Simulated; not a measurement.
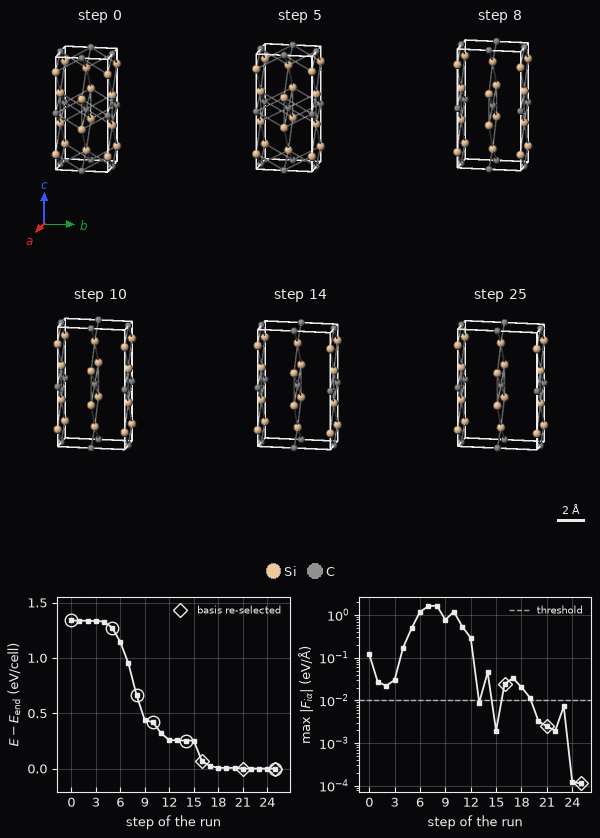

Frames of a relaxation of solid Si2C (a generated structure, set up in Fmmm), marked on the history of the run. The picture is a ball-and-stick view of the conventional cell (4 times the calculation's cell), seen slightly off an axis. Lengths and directions refer to the drawn axes.

Theory: DFT PBE, scalar-relativistic, plane waves, PAW.

The input:
```yaml
crystal:
  lattice:
    - [0.0, 2.0057989994, 4.392671863]
    - [1.8207820814, 0.0, 4.392671863]
    - [1.8207820814, 2.0057989994, 0.0]
  atoms:
    - { symbol: Si, position: [0.134740406, 0.134740406, 0.865259594] }
    - { symbol: Si, position: [0.865259594, 0.865259594, 0.134740406] }
    - { symbol: C, position: [0.5, 0.5, 0.5] }
basis:
  ecutwfc: 420
kpoints:
  mp_grid: { grid: [18, 18, 18] }
hamiltonian:
  xc: pbe
scf:
  occupations: { method: gaussian, width: 0.1 }
output:
  forces: true
  stress: true
  eigenvalues: true
relax:
  adjacent_minimum: "off"
  f_tol: 0.01
  max_steps: 80
  cell: { stress_tol: 0.05 }
```

Run as
```bash
dft run input.yaml --threads 1 --pin off --max-ram 2560MiB --backend cpu --events-out ev --progress --plain --runs-dir out
```

### What happens along the run?

The largest moves relative to the cell, 0.038 Å, are those of Si1 and Si2. Si1 goes along +c. C stays in place. Cell: a 3.642 → 2.834 Å (−22.2 %), b 4.012 → 6.108 Å (+52.3 %), c 8.785 → 9.130 Å (+3.9 %). Volume +23.1 %. Among the contacts that change: Si1–C3 2.329 → 3.307 Å, Si1–Si2 2.850 → 3.666 Å, Si1–Si1 3.642 → 2.834 Å, Si1–Si1 (another image) 2.709 → 3.367 Å. Bond angles that change, for instance: Si1–C3–Si1 113.9° → 96.3°, Si1–C3–Si2 66.1° → 83.7°, C3–Si2–C3 113.9° → 96.3°. The space group stays Fmmm (No. 69). The energy falls by 1.339 eV per cell of the calculation in 22 accepted moves (25 points after the start). Largest force component: 0.12 eV/Å at the start, 0.00011 eV/Å at the end. The pressure goes from 0.75 to 0.00 GPa. At 3 points the geometry stayed and the basis and grid were re-selected for the new cell (energy shift of 0.185 eV per cell of the calculation at most each time). Energy changes below include the shifts from bases selected anew. From step 0 to 5: Si atoms move most (0.03 Å), volume +3.6 %, energy −63.8 meV per cell of the calculation. From step 5 to 8: volume +2.1 %, energy −0.612 eV per cell of the calculation. From step 8 to 10: Si atoms move most (0.10 Å), volume +3.2 %, energy −0.243 eV per cell of the calculation. From step 10 to 14: Si atoms move most (0.03 Å), volume +3.8 %, energy −0.167 eV per cell of the calculation. From step 14 to 25: volume +8.7 %, energy −0.253 eV per cell of the calculation.

```csv
step,"E − E(0), meV/atom","largest force component, eV/Å","pressure, GPa","volume, Å³/atom",note
0,0.00,0.1206,0.75,10.695,
1,-0.67,0.0274,0.19,10.744,
2,-0.98,0.0220,0.10,10.765,
3,-1.43,0.0302,-0.07,10.812,
4,-3.39,0.1717,-0.27,10.891,
5,-21.27,0.4856,0.16,11.078,
6,-64.84,1.1858,2.60,11.161,
7,-129.58,1.6140,3.92,11.235,
8,-225.35,1.6594,3.72,11.306,
9,-300.53,0.7716,5.42,11.334,
10,-306.39,1.2003,-3.47,11.666,
11,-339.76,0.5375,-3.87,12.000,
12,-360.25,0.2916,2.08,11.959,
13,-361.24,0.0089,-0.30,12.200,
14,-361.97,0.0457,-0.25,12.113,
15,-362.02,0.0019,0.01,12.112,
16,-423.59,0.0244,2.86,12.112,"same geometry, new basis"
17,-438.23,0.0332,1.53,12.526,
18,-443.99,0.0205,0.45,12.939,
19,-444.25,0.0116,0.08,13.074,
20,-444.24,0.0033,0.00,13.091,
21,-446.35,0.0025,0.18,13.091,"same geometry, new basis"
22,-446.38,0.0020,0.02,13.157,
23,-446.38,0.0073,0.04,13.166,
24,-446.37,0.0001,0.00,13.170,
25,-446.45,0.0001,0.00,13.170,"same geometry, new basis"
```

The PBE cell relaxation behind this (3 atoms in its input) needed 11 min of wall time on one thread of Arm Neoverse V1, with a peak memory of 0.73 GiB. The host was shared with other jobs. The program was a development build.
